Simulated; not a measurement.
ScAlN2: single-point calculation (part 2 of 2)

Continued. System: ScAlN2 (8 atoms in the cell). Method: DFT, PBE0, plane waves, PAW, no spin polarisation; cutoff 420 eV, 4×4×4 k-mesh, fixed occupations. The structure was built on a prototype by a generator; it need not be a known phase. The geometry comes from this level: r2SCAN.

Geometry of the input (Å; fractional positions):
```
5.2347  -1.7333  -0.6893
5.2347  1.7333  -0.6893
-2.8702  0.0000  5.4644
Al 1.0251  1.0251  0.3631
Al 0.2874  0.2874  0.9494
N  0.7880  0.7880  0.1059
N  0.0341  0.0341  0.6811
Sc 0.5360  0.5360  0.8654
Sc 0.7765  0.7765  0.4471
N  0.2784  0.2784  0.6314
N  0.5245  0.5245  0.2066
```

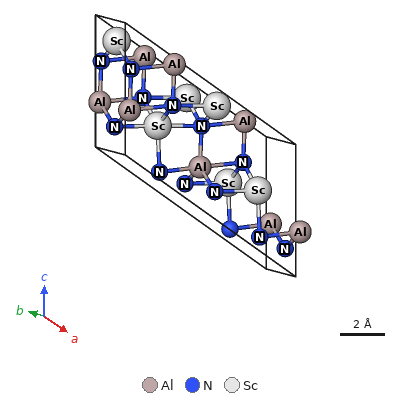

Figure 1. The input geometry (ball-and-stick view of the cell 2 times as large as that of the calculation, set on its symmetry axes, seen slightly off an axis). An atom can appear more than once, as a periodic image.

What the program printed, continued:
```
SCF iter   1: F=—  HF=-6896.828724 eV  |F-HF|=—  |Δ(HF+E_count)|=         —  Δρ=1.23e-2  dr2=2.50e-1  ethr=6.60e-6  ⟨swp⟩=8.5  Hψ=4200  notcnv=0
preconditioner: auto → none  [insulator: Δε(μ)=4.054 eV  Ē_g=12.398 eV  n_scr=20 (ndim 8)  ℏωp=21.9 eV  f_vac=0.000]
SCF iter   2: F=—  HF=-6896.768586 eV  |F-HF|=—  |Δ(HF+E_count)|=   6.01e-2  Δρ=8.17e-3  dr2=8.93e-2  ethr=6.60e-6  ⟨swp⟩=7.0  Hψ=3462  notcnv=0  defer=20
SCF iter   3: F=—  HF=-6896.749735 eV  |F-HF|=—  |Δ(HF+E_count)|=   1.89e-2  Δρ=2.41e-3  dr2=8.52e-3  ethr=6.60e-6  ⟨swp⟩=5.0  Hψ=2885  notcnv=0
SCF iter   4: F=—  HF=-6896.793396 eV  |F-HF|=—  |Δ(HF+E_count)|=   4.37e-2  Δρ=2.05e-3  dr2=6.34e-3  ethr=6.60e-6  ⟨swp⟩=5.0  Hψ=2734  notcnv=0
SCF iter   5: F=—  HF=-6896.791408 eV  |F-HF|=—  |Δ(HF+E_count)|=   1.99e-3  Δρ=3.88e-4  dr2=2.17e-4  ethr=6.60e-6  ⟨swp⟩=4.0  Hψ=2142  notcnv=0
SCF iter   6: F=—  HF=-6896.792659 eV  |F-HF|=—  |Δ(HF+E_count)|=   1.25e-3  Δρ=3.10e-4  dr2=1.16e-4  ethr=1.79e-7  ⟨swp⟩=5.3  Hψ=2742  notcnv=0
SCF iter   7: F=-6896.792624 eV  HF=-6896.792624 eV  |F-HF|=3.64e-7  |Δ(HF+E_count)|=   3.47e-5  Δρ=4.67e-5  dr2=4.61e-6  ethr=1.79e-7  ⟨swp⟩=3.8  Hψ=1988  notcnv=0
SCF 2 stopped early in 7 iterations: F = -6896.792624 eV  dr2 = 4.61e-6
  Residual-converged pass: ⟨swp⟩=4.0  Hψ=2225  notcnv=0  max |occ|·‖R‖ = 6.5e-6 eV (tolerance 6.7e-6 eV)  dr2=4.56e-6  dr2_onsite=4.51e-7  max |Δocc| = 0.0e0
hybrid outer 1: dexx = +5.233e-2 eV, tail = 8.37e-5 eV
Frozen-core exchange: fock
SCF iter   1: F=—  HF=-6896.792664 eV  |F-HF|=—  |Δ(HF+E_count)|=         —  Δρ=9.17e-5  dr2=9.98e-6  ethr=8.72e-7  ⟨swp⟩=5.0  Hψ=1888  notcnv=0
preconditioner: auto → none  [insulator: Δε(μ)=3.772 eV  Ē_g=12.105 eV  n_scr=20 (ndim 8)  ℏωp=21.9 eV  f_vac=0.000]
SCF iter   2: F=—  HF=-6896.792662 eV  |F-HF|=—  |Δ(HF+E_count)|=   2.26e-6  Δρ=2.56e-5  dr2=7.42e-7  ethr=1.85e-8  ⟨swp⟩=4.5  Hψ=2323  notcnv=0
SCF iter   3: F=—  HF=-6896.792666 eV  |F-HF|=—  |Δ(HF+E_count)|=   4.24e-6  Δρ=1.86e-5  dr2=3.60e-7  ethr=4.26e-10  ⟨swp⟩=6.6  Hψ=2904  notcnv=0  defer=11
SCF iter   4: F=—  HF=-6896.792666 eV  |F-HF|=—  |Δ(HF+E_count)|=   1.16e-7  Δρ=2.96e-6  dr2=4.25e-8  ethr=4.26e-10  ⟨swp⟩=4.3  Hψ=2338  notcnv=0
SCF iter   5: F=—  HF=-6896.792666 eV  |F-HF|=—  |Δ(HF+E_count)|=   2.41e-7  Δρ=4.28e-6  dr2=1.68e-8  ethr=1.03e-11  ⟨swp⟩=7.5  Hψ=3097  notcnv=0  defer=42
SCF iter   6: F=—  HF=-6896.792666 eV  |F-HF|=—  |Δ(HF+E_count)|=   5.11e-9  Δρ=8.81e-7  dr2=4.27e-9  ethr=1.03e-11  ⟨swp⟩=5.0  Hψ=2425  notcnv=0
SCF iter   7: F=-6896.792666 eV  HF=-6896.792666 eV  |F-HF|=1.15e-9  |Δ(HF+E_count)|=   1.84e-8  Δρ=1.40e-6  dr2=1.84e-9  ethr=1.19e-12  ⟨swp⟩=7.2  Hψ=3024  notcnv=0  defer=48
SCF 3 converged in 7 iterations: F = -6896.792666 eV  dr2 = 1.84e-9
  Residual-converged pass: ⟨swp⟩=2.0  Hψ=1361  notcnv=0  max |occ|·‖R‖ = 7.9e-7 eV (tolerance 8.9e-7 eV)  dr2=1.84e-9  dr2_onsite=8.81e-11  max |Δocc| = 0.0e0
hybrid outer 2: dexx = +6.378e-6 eV, tail = 4.21e-8 eV, Δε = 3.53e-3 eV (about 8.20e-5 eV left of the loop's levels), ΔF = 6.98e-3 eV/Å (tail 6.90e-4)
the search or the solves at the SCF's close seem to have found levels that the self-consistency loop had missed (the run counts 4). By its estimate they hold under 1e-12 electrons; where the run keeps them, the occupations were computed again with them
NSCF: frozen V_eff on 10 k-points
hybrid SCF converged: 2 outer / 14 inner (+3 warm-up), last move |dexx| = 6.38e-6 eV, tail = 4.21e-8 eV
Stability not checked: this state was not tested for a lower state beside it, because the functional holds exact exchange (a hybrid, or Hartree-Fock), whose exchange loop this test does not read (fock_operator; see scf.lower_state_search)
Free energy (F): -6896.792667 eV
Frozen-core exchange: fock
Harris-Foulkes:  -6896.792667 eV  (|F-HF|=1.15e-9)
Internal energy: -6896.792667 eV  (E = F + TS)
E sigma→0 (E₀):  -6896.792667 eV
Fermi energy:    8.823189 eV
--- Per-component energies (eV) ---
  E_band       = -334.026246
  E_kinetic    = 1112.517204
  E_local      = -2632.419870  (includes V_loc(G=0)·N_el)
  E_nonlocal   = 352.126379
  E_hartree    = 942.536730
  E_xc         = -416.588841
  E_vxc        = -491.354332  (∫ρ·V_xc dr)
  E_exx        = -150.823799  (= α·E_x^exact, valence–valence)
  E_paw        = -3325.125505  (= ΣΔE_a)
  E_vpaw       = -258.322356  (= ΣTr[D̂ρ^β])
  E_aug_tail   = 0.000400  (compensation charges beyond the density's cutoff)
  E_ewald      = -2778.528085
  E_core_change = -0.487280  (= ΣΔE_core)
  E_smearing   = -0.000000  (= −TS)
  E_closure    = -0.000000  (closes the sum)
  Σ components = -6896.792667   (vs F -6896.792667, Δ=-9.09e-13)
--- Forces (eV/Å), atoms counted from 1 ---
  atom   1  Al    -0.02430472     0.00000000     0.03719220
  atom   2  Al     0.02430472    -0.00000000    -0.03719220
  atom   3  N     -0.10868429     0.00000000     0.01628247
  atom   4  N     -0.10144902    -0.00000000     0.02854299
  atom   5  Sc     0.02735539     0.00000000    -0.04506157
  atom   6  Sc    -0.02735539    -0.00000000     0.04506157
  atom   7  N      0.10144902     0.00000000    -0.02854299
  atom   8  N      0.10868429    -0.00000000    -0.01628247
  max |Σ_I F_I| component: 6.94e-18 eV/Å
--- Stress (GPa, compression-positive) ---
       -1.283255       0.000000       0.005018
        0.000000      -0.719102       0.000000
        0.005023       0.000000      -0.900095
  P = ⅓ Tr σ = -0.9675 GPa (-9.675 kbar)
--- Band table (eV; the first three rows and the last of 24) ---
  k-point 0: bands = ["-43.0867", "-42.9872", "-20.5818", "-20.3008", "-20.2182", "-20.1403", "-20.1048", "-19.8876", "-8.0751", "-5.8462", "-5.6923", "-5.5242", "2.3396", "2.9072", "3.6656", "5.0866", "5.4015", "5.9879", "6.3074", "6.4573", "6.5937", "6.6074", "6.7132", "8.8232", "13.0865", "13.9935", "14.3934", "14.4404", "15.1250", "15.8068"]
  k-point 1: bands = ["-43.0737", "-43.0004", "-20.4952", "-20.2683", "-20.2343", "-20.1765", "-20.0881", "-19.9799", "-7.8413", "-6.2913", "-5.5946", "-5.5259", "2.6334", "3.2366", "3.7739", "4.7830", "5.3153", "6.0615", "6.2696", "6.3469", "6.4140", "6.7192", "6.8246", "8.2662", "13.3781", "14.2055", "14.2844", "14.9460", "15.5183", "16.0450"]
  k-point 2: bands = ["-43.0515", "-43.0228", "-20.3064", "-20.3012", "-20.2474", "-20.1723", "-20.1494", "-20.0745", "-7.4190", "-6.8386", "-5.5683", "-5.5371", "2.9842", "3.5783", "4.1177", "4.5906", "4.7895", "5.8898", "6.0050", "6.2924", "6.6339", "6.8949", "7.0686", "7.6648", "13.4760", "14.0282", "14.7019", "15.5315", "15.9505", "16.2614"]
  k-point 23: bands = ["-43.0865", "-42.9872", "-20.5824", "-20.3133", "-20.2183", "-20.1366", "-20.1045", "-19.8871", "-7.4920", "-6.4789", "-6.1163", "-5.2059", "2.9342", "2.9762", "3.8276", "5.0162", "5.4560", "5.6394", "5.6657", "6.5044", "6.6506", "6.9720", "7.0297", "7.6174", "13.8380", "14.4558", "14.6477", "15.0006", "15.3717", "16.0768"]
```

File rho_z.tsv:
```
# z_ang	rho[e/angstrom^3]
# format = dft-planar-average/11
# lattice	5.234664440	-1.733277719	-0.689289083
# lattice	5.234664440	1.733277719	-0.689289083
# lattice	-2.870208260	0.000000000	5.464439637
# sites	8
# site	13	9.690077786	0.000000000	0.570878956
# site	13	0.283768027	0.000000000	4.791814226
# site	7	7.945435558	0.000000000	-0.507639471
# site	7	-1.597637388	0.000000000	3.674538818
# site	21	3.127787328	0.000000000	3.989862295
# site	21	6.846058485	0.000000000	1.372830887
# site	7	1.102154322	0.000000000	3.066732530
# site	7	4.898618515	0.000000000	0.405893015
0.000000	3.411705e-1
0.137164	3.553186e-1
0.274328	3.932571e-1
0.411492	4.393570e-1
0.548655	4.835068e-1
0.685819	5.226943e-1
0.822983	5.528613e-1
0.960147	5.651845e-1
1.097311	5.542523e-1
1.234475	5.249183e-1
1.371639	4.861183e-1
1.508802	4.422293e-1
1.645966	3.960487e-1
1.783130	3.571542e-1
1.920294	3.411002e-1
2.057458	3.590218e-1
2.194622	4.087971e-1
2.331786	4.754436e-1
2.468949	5.396271e-1
2.606113	5.876396e-1
2.743277	6.153937e-1
2.880441	6.242117e-1
3.017605	6.156761e-1
3.154769	5.935860e-1
3.291933	5.683091e-1
3.429096	5.537520e-1
3.566260	5.586213e-1
3.703424	5.805945e-1
3.840588	6.077390e-1
3.977752	6.259646e-1
4.114916	6.265655e-1
4.252080	6.092681e-1
4.389243	5.822938e-1
4.526407	5.595801e-1
4.663571	5.534509e-1
4.800735	5.669504e-1
4.937899	5.919568e-1
5.075063	6.146218e-1
5.212227	6.241703e-1
5.349390	6.164800e-1
5.486554	5.899663e-1
5.623718	5.431909e-1
5.760882	4.797149e-1
5.898046	4.126698e-1
6.035210	3.613020e-1
```

File v_z.tsv:
```
# z_ang	v_es[eV]	v_tot[eV]
# format = dft-planar-average/11
# xc	pbe0
# density_cutoff_ev	1680
# datasets	Al=:simpson_from_first_knot:soft:fock:shift=0	N=:simpson_from_first_knot:soft:fock:shift=0	Sc=:simpson_from_first_knot:soft:fock:shift=0
# lattice	5.234664440	-1.733277719	-0.689289083
# lattice	5.234664440	1.733277719	-0.689289083
# lattice	-2.870208260	0.000000000	5.464439637
# sites	8
# site	13	9.690077786	0.000000000	0.570878956
# site	13	0.283768027	0.000000000	4.791814226
# site	7	7.945435558	0.000000000	-0.507639471
# site	7	-1.597637388	0.000000000	3.674538818
# site	21	3.127787328	0.000000000	3.989862295
# site	21	6.846058485	0.000000000	1.372830887
# site	7	1.102154322	0.000000000	3.066732530
# site	7	4.898618515	0.000000000	0.405893015
0.000000	4.881249e0	-3.340591e0
0.137164	5.019032e0	-3.187978e0
0.274328	5.045651e0	-3.179473e0
0.411492	5.055538e0	-3.262861e0
0.548655	5.014443e0	-3.474445e0
0.685819	4.941122e0	-3.721124e0
0.822983	4.879546e0	-3.888891e0
0.960147	4.855255e0	-3.946034e0
1.097311	4.876753e0	-3.895705e0
1.234475	4.936596e0	-3.734624e0
1.371639	5.010244e0	-3.490386e0
1.508802	5.054752e0	-3.272488e0
1.645966	5.046836e0	-3.181514e0
1.783130	5.022104e0	-3.184677e0
1.920294	4.896538e0	-3.323974e0
2.057458	4.507552e0	-3.738976e0
2.194622	3.804329e0	-4.485601e0
2.331786	2.935884e0	-5.416108e0
2.468949	2.172760e0	-6.219463e0
2.606113	1.696702e0	-6.684876e0
2.743277	1.622412e0	-6.736025e0
2.880441	2.032646e0	-6.338977e0
3.017605	2.832832e0	-5.620149e0
3.154769	3.760838e0	-4.841005e0
3.291933	4.541558e0	-4.207035e0
3.429096	4.902501e0	-3.943487e0
3.566260	4.786566e0	-4.123261e0
3.703424	4.379963e0	-4.553370e0
3.840588	3.943957e0	-4.979385e0
3.977752	3.685710e0	-5.233437e0
4.114916	3.677678e0	-5.241544e0
4.252080	3.921213e0	-5.001445e0
4.389243	4.350838e0	-4.582438e0
4.526407	4.767091e0	-4.145602e0
4.663571	4.908108e0	-3.942697e0
4.800735	4.578637e0	-4.177478e0
4.937899	3.816970e0	-4.795009e0
5.075063	2.889933e0	-5.570784e0
5.212227	2.073561e0	-6.300865e0
5.349390	1.633570e0	-6.724252e0
5.486554	1.679117e0	-6.700764e0
5.623718	2.133320e0	-6.259639e0
5.760882	2.882541e0	-5.473186e0
5.898046	3.752177e0	-4.541280e0
6.035210	4.472416e0	-3.776172e0
```

Key numbers:

| quantity | value |
| --- | --- |
| outcome | converged |
| space group (tolerance 0.01 Å) | C2/m (12) |
| electrons treated | 48 |
| free energy | −6896.7927 eV |
| Fermi energy | 8.823 eV |
| gap on the k-point mesh | 3.77 eV |
| pressure | −0.97 GPa |
| largest force (length of the vector) | 0.110 eV/Å |
| hardware | 4 threads of Intel Xeon @ 2.50GHz (Skylake/Cascade Lake), 189 GiB of memory available, shared host |
| wall time | 4 min (CPU time 14 min) |
| peak memory | 2.2 GiB |

The program warns: the exchange loop's threshold is looser than advised for the stress; the SCF threshold is looser than advised for the printed stress; the structure was made exactly symmetric.
